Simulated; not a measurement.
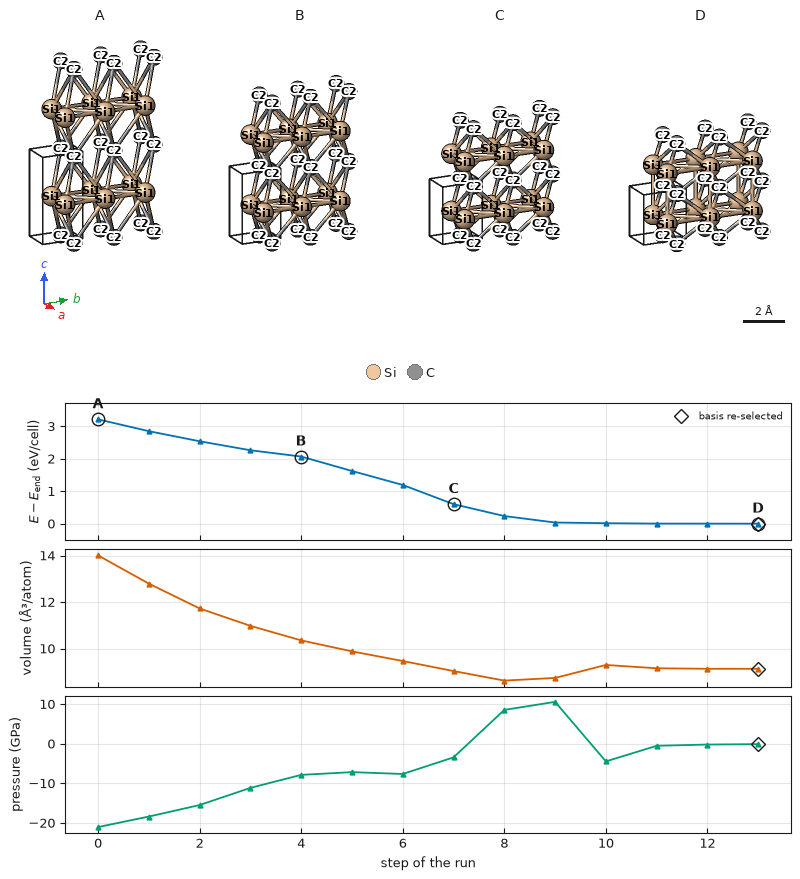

Frames of a relaxation of solid SiC (a generated structure, set up in P-6m2) (coarse preliminary run), marked on the history of the run. Style: ball-and-stick. Shown: the cell of the calculation, repeated 2 × 3 × 2 with one cell outlined, slightly off an axis.

These are results of DFT PBE, scalar-relativistic, plane waves, PAW, not measurements.

Input
```yaml
crystal:
  lattice:
    - [2.73183003, 0.0, 0.0]
    - [-1.36591501, 2.3658342, 0.0]
    - [0.0, 0.0, 4.33388604]
  atoms:
    - { symbol: Si, position: [0.66666667, 0.33333333, 0.5] }
    - { symbol: C, position: [0.33333333, 0.66666667, 0.0] }
basis:
  ecutwfc: 420
kpoints:
  mp_grid: { grid: [6, 6, 4] }
hamiltonian:
  xc: pbe
scf:
  occupations: { method: gaussian, width: 0.1 }
  lower_state_search: "off"
output:
  forces: true
  stress: true
  eigenvalues: true
relax:
  adjacent_minimum: "off"
  f_tol: 0.04
  max_steps: 70
  cell: { stress_tol: 0.4 }
```

Launched with:
```bash
dft run input.yaml --threads 1 --pin off --max-ram 2560MiB --backend cpu --events-out ev --progress --plain --runs-dir out
```

Question: Describe the path.

Answer: Over 12 accepted moves (13 points after the start) the energy falls by 3.213 eV per cell of the calculation. All forces vanish by symmetry, so only the cell relaxes. Pressure: −21.04 GPa at the start and −0.10 GPa at the end. The SCF was repeated once at an unchanged geometry on a basis and grid sized afresh for the cell, which shifted the energy by 1.7 meV per cell of the calculation at most. No atom moves by more than 0.005 Å relative to the cell. The drawn cell changes as follows: a = b 2.732 → 2.906 Å (+6.4 %), c 4.334 → 2.496 Å (−42.4 %); the volume changes by −34.8 %. Among the contacts that change: Si1–Si1 4.334 → 2.496 Å, Si1–C2 2.680 → 2.091 Å, Si1–Si1 (another image) 2.732 → 2.906 Å. The space group stays P-6m2 (No. 187). Energy changes below include the shifts from bases selected anew. From step 0 to 4: volume −26.1 %, energy −1.146 eV per cell of the calculation. From step 4 to 7: volume −12.7 %, energy −1.466 eV per cell of the calculation. From step 7 to 13: volume +1.1 %, energy −0.601 eV per cell of the calculation.

| step | E − E(0), meV/atom | pressure, GPa | volume, Å³/atom | note |
| --- | --- | --- | --- | --- |
| 0 | 0.00 | -21.04 | 14.005 |  |
| 1 | -182.10 | -18.39 | 12.792 |  |
| 2 | -337.45 | -15.48 | 11.724 |  |
| 3 | -475.84 | -11.15 | 10.977 |  |
| 4 | -572.80 | -7.86 | 10.352 |  |
| 5 | -795.20 | -7.17 | 9.880 |  |
| 6 | -1010.29 | -7.64 | 9.465 |  |
| 7 | -1305.96 | -3.44 | 9.034 |  |
| 8 | -1489.02 | 8.54 | 8.624 |  |
| 9 | -1588.61 | 10.57 | 8.738 |  |
| 10 | -1599.27 | -4.46 | 9.295 |  |
| 11 | -1605.15 | -0.52 | 9.154 |  |
| 12 | -1605.63 | -0.21 | 9.131 |  |
| 13 | -1606.50 | -0.10 | 9.131 | same geometry, new basis |

Limits of the set-up: the k-point mesh may be coarse for a cell with partly filled bands.

The PBE cell relaxation behind this (2 atoms in its input) took 16 s (wall time) on one thread of Intel Xeon at 2.7 GHz, with a peak memory of 0.3 GiB. The host was shared, and the program was a development build.
